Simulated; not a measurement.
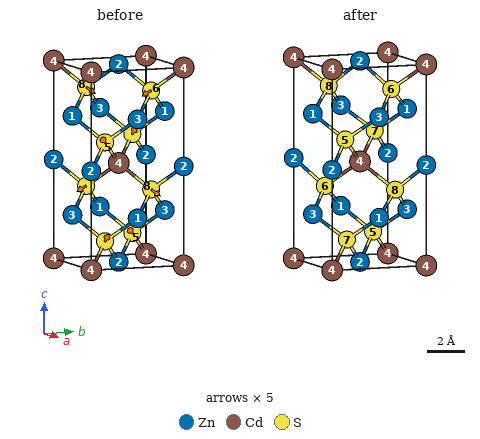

The structure of crystalline Zn₃CdS₄ (a generated structure, set up in I-42m) (coarse preliminary run) before (left) and after (right) a relaxation, at one scale. The orange arrows give the displacements (the part carried along by the change of the cell is left out), 5 times their true length.

The picture is a ball-and-stick view of the conventional cell (2 times the calculation's cell), seen slightly off an axis. Lengths and directions refer to the drawn axes.

Computed with DFT PBE, scalar-relativistic, plane waves, PAW. Settings: plane-wave cutoff 420 eV; k-point mesh 4 × 4 × 4; occupations gaussian; smearing width 0.1 eV; no spin polarisation; cell and atoms relaxed; force threshold 0.04 eV/Å; at most 70 steps.

Describe what moved and what it gained.

Answer. Over 3 accepted moves (4 points after the start) the energy falls by 70.4 meV per atom. The largest force component goes from 1 to 0.004 eV/Å. The pressure goes from 5.40 to 0.02 GPa. The SCF was repeated once at an unchanged geometry on a basis and grid sized afresh for the cell, which shifted the energy by 0.4 meV per atom at most. The largest moves relative to the cell, 0.13 Å, are those of S5, S6, S7 and S8. S6 goes along [−2 −2 −1]. Zn and Cd stay in place. The drawn cell changes as follows: a = b 5.456 → 5.568 Å (+2.1 %), c 10.912 → 11.088 Å (+1.6 %); the volume changes by +5.8 %. Some distances before and after: Cd4–S5 2.362 → 2.542 Å, Zn1–S5 2.362 → 2.371 Å, Zn2–S5 2.362 → 2.357 Å. Among the angles between lasting bonds that change: S5–Zn2–S7 109.5° → 103.7°, Zn1–S8–Cd4 109.5° → 106.2°, S5–Zn3–S7 109.5° → 112.6°. The space group stays I-42m (No. 121).

Timing: the PBE cell relaxation behind this (8 atoms in its input) took 70 s of wall time on one thread of Intel Xeon at 2.7 GHz, with a peak memory of 0.49 GiB. Command: `dft run input.yaml --threads 1 --pin off --max-ram 2560MiB --backend cpu --events-out ev --progress --plain --runs-dir out`. The host was shared, so the time is rough. The program was a development build.
